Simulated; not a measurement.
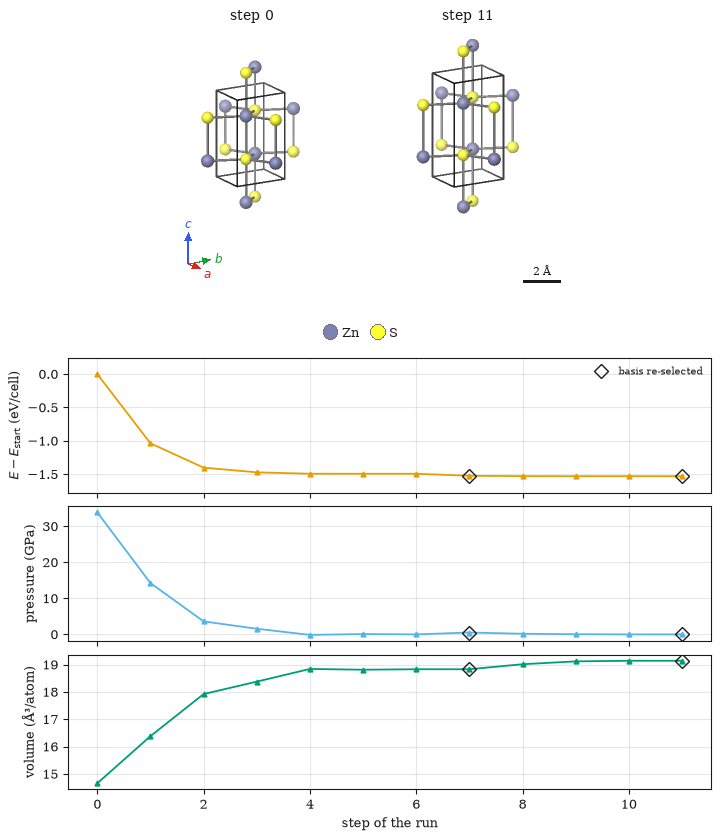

First and last geometry of a relaxation of crystalline ZnS (built on the h-MgO (five-fold) type), with the history of the run. The picture is a ball-and-stick view of the cell of the calculation, seen slightly off an axis.

Theory: DFT, PBEsol, plane waves, PAW.

The input:
```yaml
crystal:
  lattice:
    - [3.7833745762, 0.0, 0.0]
    - [-1.8916872881, 3.276498495, 0.0]
    - [0.0, 0.0, 4.7289669]
  atoms:
    - { symbol: Zn, position: [0.3333333333, 0.6666666667, 0.25] }
    - { symbol: Zn, position: [0.6666666667, 0.3333333333, 0.75] }
    - { symbol: S, position: [0.6666666667, 0.3333333333, 0.25] }
    - { symbol: S, position: [0.3333333333, 0.6666666667, 0.75] }
kpoints:
  mp_grid: { grid: [6, 6, 4] }
hamiltonian:
  xc: pbesol
scf:
  occupations: { method: fermi_dirac, width: 0.03 }
relax:
  f_tol: 0.01
  cell: {}
  max_steps: 120
```

Run as
```bash
dft run input.yaml --threads 2 --pin off --max-ram 2211MiB --backend cpu --events-out ev --progress --plain --runs-dir out
```

> Did the run converge, and what did it change?

It converged. The energy falls by 1.530 eV per cell of the calculation in 9 accepted moves (11 points after the start). All forces vanish by symmetry, so only the cell relaxes. Pressure: 33.90 GPa at the start and −0.01 GPa at the end. The SCF was repeated twice at an unchanged geometry on a basis and grid sized afresh for the cell, which shifted the energy by 30.6 meV per cell of the calculation at most. The atoms keep their places relative to the cell (all moves are under 0.005 Å). The drawn cell changes as follows: a = b 3.783 → 3.947 Å (+4.3 %), c 4.729 → 5.676 Å (+20.0 %); the volume changes by +30.6 %. Near-neighbour distances that change, for instance: Zn1–S4 2.364 → 2.838 Å, Zn1–S3 2.184 → 2.279 Å. The space group stays P6_3/mmc (No. 194). Cost: 11 s on 2 threads of Arm Neoverse V2, on a shared host, peak memory 0.35 GiB.
